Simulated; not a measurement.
## Run report: AgRhO₂, single-point calculation

The run: single-point calculation of AgRhO₂ (R-3m, 4 atoms in the cell). Method and program: DFT, PBE, plane waves, PAW, no spin polarisation.

The structure was built on a prototype by a generator; it need not be a known phase. The geometry comes from this level: r2SCAN (a point of a series of strains). It belongs to a series of runs on one base structure; here: uniaxial_z strain +1.0%. Figures and captions count atoms from 1; the log counts them from 0 in places.

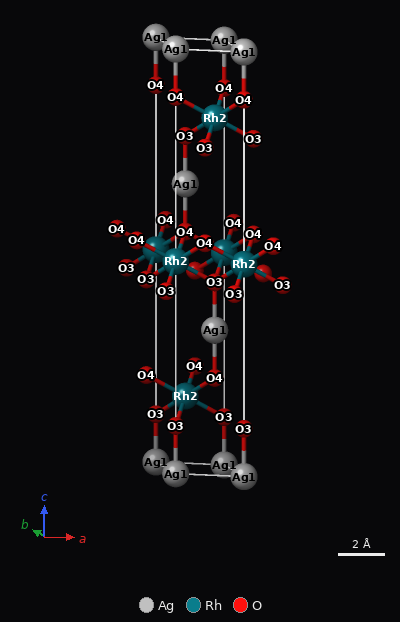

Figure 1. The structure (ball-and-stick view of the cell 3 times as large as that of the calculation, set on its symmetry axes, seen slightly off an axis; bonded neighbours outside the cell are drawn too; atoms are numbered from 1 in the order of the input). An atom can appear more than once, as a periodic image.

## The input
```yaml
crystal:
  lattice:
    - [1.5372360577, 0.8875236517, 6.2910295903]
    - [-1.5372360577, 0.8875236517, 6.2910295903]
    - [0.0, -1.7750473035, 6.2910295903]
  atoms:
    - { symbol: Ag, position: [0.0, 0.0, 0.0] }
    - { symbol: Rh, position: [0.5, 0.5, 0.5] }
    - { symbol: O, position: [0.1125884332, 0.1125884332, 0.1125884332] }
    - { symbol: O, position: [0.8874115668, 0.8874115668, 0.8874115668] }
kpoints:
  mp_grid: { grid: [10, 10, 10] }
  band_path:
    path:
      - [0.0, 0.0, 0.0]
      - [0.5, 0.5, 0.5]
      - [0.8197980328, 0.1802019672, 0.5]
      - [0.5, -0.1802019672, 0.1802019672]
      - [0.5, 0.0, 0.0]
      - [0.3401009836, -0.3401009836, 0.0]
      - [0.6598990164, 0.0, 0.3401009836]
      - [0.5, 0.0, 0.5]
      - [0.1, 0.4, 0.4]
      - [-0.010417, 0.354167, -0.369792]
      - [0.098958, 0.414062, 0.414062]
    npoints: 1
hamiltonian:
  xc: pbe
scf:
  occupations: { method: fermi_dirac, width: 0.02 }
  n_extra_bands: 5
output:
  forces: true
  stress: true
  eigenvalues: true
  write_density: true
  write_potential: true
  elf: true
  volumetric_format: npy
```

Hardware: 4 threads of Arm Neoverse V1, 24 GiB of memory available, shared host.

Launched with:
```bash
dft run input.yaml --threads 4 --pin off --max-ram 4608MiB --backend cpu --events-out ev --progress --plain --runs-dir out
```

## The program's output
```
basis.fft_grid_basis auto: the FFT boxes are laid along the combinations [[1, -1, 0], [0, 1, 0], [0, -1, 1]] of the cell's own vectors, 3.074, 6.537 and 3.074 Å long. The dense box has 24×45×24 points. Along the cell's own vectors, as sized, it would have 45×45×45, 3.52 times as many. Of the 12 symmetry operations that the crystal satisfies within crystal.symmetry.tolerance (time reversal apart; of a slab, those that keep its plane) the dense box along the cell's own vectors carries 12, and the one as laid loses 8 of those. basis.fft_grid_basis: typed keeps the cell's own vectors: state it where this run's energies or levels are differenced outside the engine with another run's, or held beside a run that keeps those vectors. Those combinations have planes normal to reciprocal vector 3, as the cell's own vectors have. Each planar average written beside output.write_density, output.write_potential has a row for each plane of the box: 24. The volumetric files lie along those combinations, not along the cell's own vectors: a cube or XSF file states them, and fields.json those of NumPy files.
scf.n_extra_bands = 5 over 24 filled bands (N_el = 48.0): the run solves 29 bands
Engine: dft, aarch64-unknown-linux-gnu
Pseudopotentials: kind: paw
Pseudopotential: Ag, paw, valence charge 19, recommended cutoff 420 eV (normal), Ag.paw
Pseudopotential: Rh, paw, valence charge 17, recommended cutoff 420 eV (normal), Rh.paw
Pseudopotential: O, paw, valence charge 6, recommended cutoff 420 eV (normal), O.paw
Functional definition: PBE
  parameter kappa = 0.804
  parameter beta = 0.06672455060314922
  exchange = pbe_x(kappa = kappa, mu = beta*pi^2/3)
  correlation = pbe_c(beta = beta)
Crystal: 4 atoms, lattice volume = 51.498 Å³
Basis set: ecut = 420 eV, 987 PW (Γ), FFT grids on a1−a2, a2, −a2+a3, exchange–correlation on 48×90×48 points (8 copies of the dense FFT grid, shifted against one another)
Bands: 29, of which v1, the nominal top of the filled ones, is band 24 counted from 1 (23 counted from 0)
Symmetry: 12 space group operations
Space group: R-3m (ITA 166), of the structure as read, at distance tolerance 3.7e-5 Å
k-points: 116 of 1000
Non-local potential: Ag, projectors of the file, l = 0: 3, l = 1: 2, l = 2: 2, l = 3: 1
Non-local potential: Rh, projectors of the file, l = 0: 3, l = 1: 2, l = 2: 2, l = 3: 1
Non-local potential: O, projectors of the file, l = 0: 2, l = 1: 2, l = 2: 1
PAW form: soft (Blöchl's): semilocal exchange-correlation on the pseudo side does not see the compensation charge
PAW one-centre angular grid: Ag, 590 points (default); XC on 64 Gauss nodes
PAW one-centre angular grid: Rh, 590 points (default); XC on 64 Gauss nodes
PAW one-centre angular grid: O, 110 points (default); XC on 64 Gauss nodes
Initial density: superposition of atomic densities (neutral atoms: chi_scale 0, normalization atom), corrected by the library's trained network
Initial wavefunctions: pseudopotential atomic-orbital guess
Functional: x = pbe(κ = 0.804, μ = 0.2195149727645171), c = pbe(β = 0.06672455060314922)
SCF iter   1: F=—  HF=-15125.530062 eV  |F-HF|=—  |Δ(HF+E_count)|=         —  Δρ=3.12e-3  dr2=4.23e-3  ethr=1.77e-3  ⟨swp⟩=6.1  Hψ=13076  notcnv=0
preconditioner: auto → none  [insulator: Δε(μ)=0.468 eV  Ē_g=10.235 eV  σ=0.020 eV  W_gap=1.00  n_scr=16 (ndim 8)  ℏωp=29.3 eV  f_vac=0.031  D(μ)=0.00/eV (n_scr^D=0)  ε∞_Penn≈9.2]
SCF iter   2: F=—  HF=-15125.533418 eV  |F-HF|=—  |Δ(HF+E_count)|=   3.36e-3  Δρ=4.13e-3  dr2=1.15e-2  ethr=8.80e-6  ⟨swp⟩=2.0  Hψ=6967  notcnv=0  defer=109
SCF iter   3: F=—  HF=-15125.531614 eV  |F-HF|=—  |Δ(HF+E_count)|=   1.80e-3  Δρ=1.00e-3  dr2=1.90e-4  ethr=8.80e-6  ⟨swp⟩=2.1  Hψ=5351  notcnv=0  defer=109
SCF iter   4: F=—  HF=-15125.531762 eV  |F-HF|=—  |Δ(HF+E_count)|=   1.49e-4  Δρ=4.88e-4  dr2=1.43e-4  ethr=3.95e-7  ⟨swp⟩=2.0  Hψ=5557  notcnv=0  defer=109
SCF iter   5: F=—  HF=-15125.531736 eV  |F-HF|=—  |Δ(HF+E_count)|=   2.69e-5  Δρ=1.07e-4  dr2=2.70e-6  ethr=2.98e-7  ⟨swp⟩=2.1  Hψ=4514  notcnv=0  defer=109
SCF iter   6: F=—  HF=-15125.531563 eV  |F-HF|=—  |Δ(HF+E_count)|=   1.73e-4  Δρ=3.35e-5  dr2=2.21e-7  ethr=5.62e-9  ⟨swp⟩=2.0  Hψ=5804  notcnv=0  defer=109
SCF iter   7: F=-15125.531563 eV  HF=-15125.531563 eV  |F-HF|=1.79e-8  |Δ(HF+E_count)|=   2.69e-7  Δρ=1.07e-5  dr2=2.26e-8  ethr=2.08e-10  ⟨swp⟩=10.9  Hψ=22306  notcnv=0
SCF 1 converged in 7 iterations: F = -15125.531563 eV  dr2 = 2.26e-8
  greatest PAW one-centre occupation: 1.000 electrons in one spin orbital (limit 2), on the Ag atom at site 0 (counted from 0), in its partial waves of l = 0
```

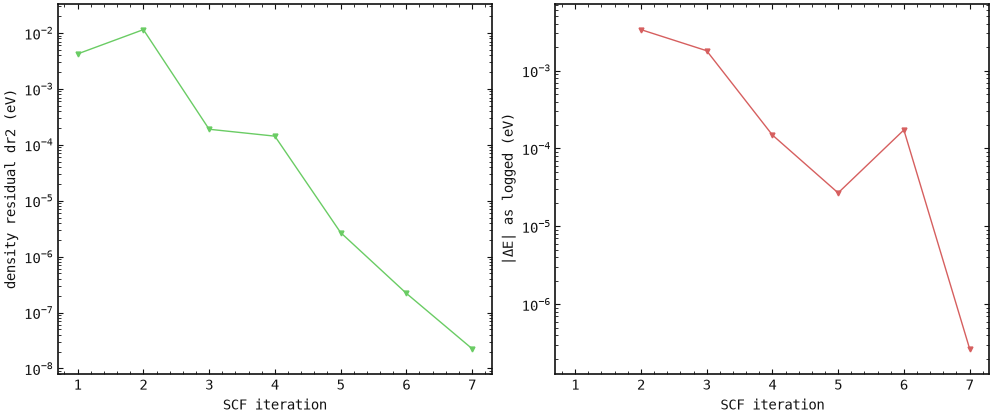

Figure 2. Convergence of the self-consistent field: density residual dr2 and size of the energy change against the SCF iteration. The residual comes down, with one marked jump up, by a factor of about 2.5, at step 2.

```
NSCF: frozen V_eff on 11 k-points
SCF converged after 7 iterations
Free energy (F): -15125.531563 eV
Harris-Foulkes:  -15125.531563 eV  (|F-HF|=1.79e-8)
Internal energy: -15125.531563 eV  (E = F + TS)
E sigma→0 (E₀):  -15125.531563 eV
Entropy (-TS):   -0.000000 eV (-0.000 meV/atom)
Fermi energy:    13.423779 eV
--- Per-component energies (eV) ---
  E_band       = -496.185147
  E_kinetic    = 1447.403297
  E_local      = -5278.752228  (includes V_loc(G=0)·N_el)
  E_nonlocal   = 533.707985
  E_hartree    = 2126.874329
  E_xc         = -551.208435
  E_vxc        = -697.607125  (∫ρ·V_xc dr)
  E_paw        = -7805.600696  (= ΣΔE_a)
  E_vpaw       = -754.688720  (= ΣTr[D̂ρ^β])
  E_aug_tail   = 0.006336  (compensation charges beyond the density's cutoff)
  E_ewald      = -5597.962151
  E_smearing   = -0.000000  (= −TS)
  E_closure    = -0.000000  (closes the sum)
  Σ components = -15125.531563   (vs F -15125.531563, Δ=0.00e0)
--- Forces (eV/Å), atoms counted from 1 ---
  atom   1  Ag     0.00000000     0.00000000     0.00000000
  atom   2  Rh     0.00000000     0.00000000     0.00000000
  atom   3  O      0.00000000    -0.00000000     0.03230568
  atom   4  O      0.00000000     0.00000000    -0.03230568
  max |Σ_I F_I| component: 0.00e0 eV/Å
--- Stress (GPa, compression-positive) ---
        2.913430       0.000000       0.000000
        0.000000       2.913430       0.000000
        0.000000       0.000000       1.957962
  P = ⅓ Tr σ = 2.5949 GPa (25.949 kbar)
--- Band table (eV; the first three rows and the last of 116) ---
  k-point 0: bands = ["-78.2573", "-65.3989", "-41.7802", "-41.7030", "-41.7030", "-33.2805", "-33.2805", "-33.2103", "-6.6381", "-5.2548", "5.3525", "6.6446", "6.6446", "8.0472", "9.2158", "9.2158", "9.3317", "9.9488", "9.9488", "10.3410", "10.3410", "11.5697", "11.5697", "12.1351", "14.5067", "16.1106", "16.1106", "18.8527", "20.6731"]
  k-point 1: bands = ["-78.2569", "-65.3976", "-41.7796", "-41.7086", "-41.7045", "-33.2970", "-33.2842", "-33.2075", "-6.5462", "-5.2922", "5.4824", "6.5570", "6.7350", "8.1942", "9.1553", "9.3121", "9.4702", "9.8163", "9.8416", "9.8831", "10.1114", "11.7959", "11.9161", "12.1972", "14.6403", "15.7946", "16.0420", "19.2872", "20.9392"]
  k-point 2: bands = ["-78.2558", "-65.3941", "-41.7780", "-41.7232", "-41.7082", "-33.3404", "-33.2941", "-33.2002", "-6.3017", "-5.3875", "5.8282", "6.4404", "6.9636", "8.3030", "8.7389", "9.2567", "9.3444", "9.6008", "9.6175", "10.0484", "10.0754", "12.0063", "12.3958", "12.4138", "14.7983", "15.3538", "15.9004", "20.2123", "21.6572"]
  k-point 115: bands = ["-78.2573", "-65.3990", "-41.7802", "-41.7030", "-41.7030", "-33.2805", "-33.2805", "-33.2104", "-6.5503", "-5.3841", "6.2444", "6.7159", "6.7159", "7.5538", "8.1462", "9.2184", "9.2184", "9.2952", "9.2952", "11.0517", "11.0517", "11.5512", "11.5512", "13.1147", "15.1903", "15.9681", "15.9681", "17.3271", "21.6450"]
```

## File rho_z.tsv
```
# z_ang	rho[e/angstrom^3]
# format = dft-planar-average/11
# lattice	1.537236058	0.887523652	6.291029590
# lattice	-1.537236058	0.887523652	6.291029590
# lattice	0.000000000	-1.775047303	6.291029590
# sites	4
# site	47	0.000000000	0.000000000	0.000000000
# site	45	0.000000000	-0.000000000	9.436544385
# site	8	0.000000000	-0.000000000	2.124891494
# site	8	0.000000000	-0.000000000	16.748197277
0.000000	1.496550e0
0.272361	1.451525e0
0.544721	1.328781e0
0.817082	1.155585e0
1.089442	9.645265e-1
1.361803	7.928533e-1
1.634164	6.735794e-1
1.906524	6.236609e-1
2.178885	6.396686e-1
2.451245	7.022730e-1
2.723606	7.876510e-1
2.995966	8.665133e-1
3.268327	8.998570e-1
3.540688	8.665133e-1
3.813048	7.876510e-1
4.085409	7.022730e-1
4.357769	6.396686e-1
4.630130	6.236609e-1
4.902491	6.735794e-1
5.174851	7.928533e-1
5.447212	9.645265e-1
5.719572	1.155585e0
5.991933	1.328781e0
6.264293	1.451525e0
```

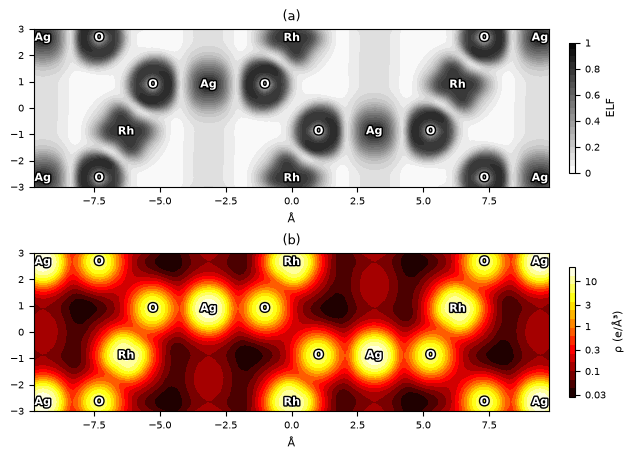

Figure 3. (a) ELF; (b) valence charge density (pseudo) on the (110) plane of the conventional cell. Rh–O (2.05 Å): the density is about 0.69 e/Å³ at the midpoint; the ELF is about 0.15 at the midpoint. Ag–O (2.12 Å): ρ is about 0.59 e/Å³ halfway; the ELF peaks at about 0.85 in the valence shell of O, 0.6 Å from its nucleus, and drops to about 0.15 between the two atoms. Away from the nuclei the density in this plane falls to 0.03 e/Å³ at its lowest. The strong features right at Ag and Rh lie inside the PAW spheres (semicore, d or f shells) and say nothing about bonding. The fields are those of the smooth PAW valence density.

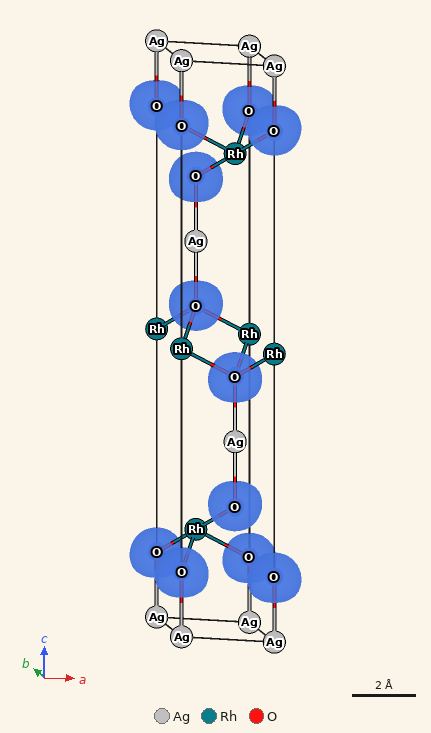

Figure 4. Isosurface of the electron localisation function at 0.6 (blue), seen slightly off an axis. Only the valence region is drawn (cores and ρ < 0.01 e/Å³ removed). Sticks mark near contacts. The outline is the cell set on symmetry axes. Profiles from the grid: Rh–O (2.05 Å): the ELF is about 0.15 at the midpoint. Ag–O (2.12 Å): the ELF peaks at about 0.85 in the valence shell of O, 0.6 Å from its nucleus, and drops to about 0.15 between the two atoms.

## Summary

| quantity | value |
| --- | --- |
| outcome | converged |
| space group (tolerance 0.01 Å) | R-3m (166) |
| electrons treated | 48 |
| free energy | −15125.5316 eV |
| Fermi energy | 13.424 eV |
| band gap | 0.43 eV |
| pressure | 2.59 GPa |
| largest force (length of the vector) | 0.032 eV/Å |
| wall time | 3.8 s (CPU time 14 s) |
| peak memory | 0.45 GiB |
